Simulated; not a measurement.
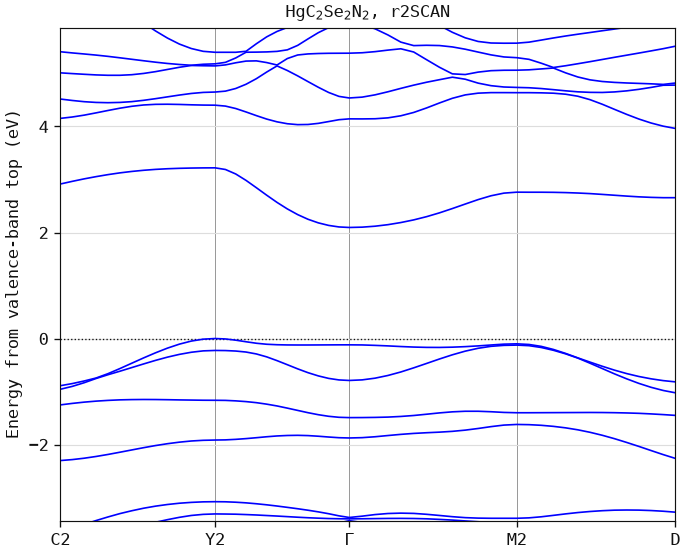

Band structure. Energies are counted from the top of the valence band.

Calculation on HgC2Se2N2, space group C2/m (No. 12), 7 atoms in the cell.

DFT with r2SCAN, PAW plane waves, no spin polarisation, 7×5×4 k mesh, 500 eV cutoff, Fermi-Dirac smearing of 0.1 eV.

Is there a gap? Give its size, its kind and where the band edges lie.

The material is gapped. The gap along this path is 2.10 eV and indirect, from the valence-band top at Y2 to the conduction-band bottom at Γ; the smallest direct gap is 2.21 eV, at Γ.

How much do the top valence band and the lowest conduction band disperse along the path?

The top valence band spans 0.9 eV and the lowest conduction band 1.1 eV.

How many bands meet at the valence-band top?

The top valence level at Y2 is a single band, not degenerate (spin aside).

What are the direct gaps at M2, Γ and Y2?

The direct gaps are 2.86 eV at M2, 2.21 eV at Γ and 3.22 eV at Y2.

The structure was built from a prototype or by substitution, so it need not be a known phase. The atoms aren't at rest in this cell (largest force 8.3 eV/Å), so the relaxed material can differ. Spin-orbit coupling is left out, which matters for Hg.

Cost: the run behind this (7 atoms in its input) took 2.6 min (wall time) on one thread (processor not recorded). The program was a development build.
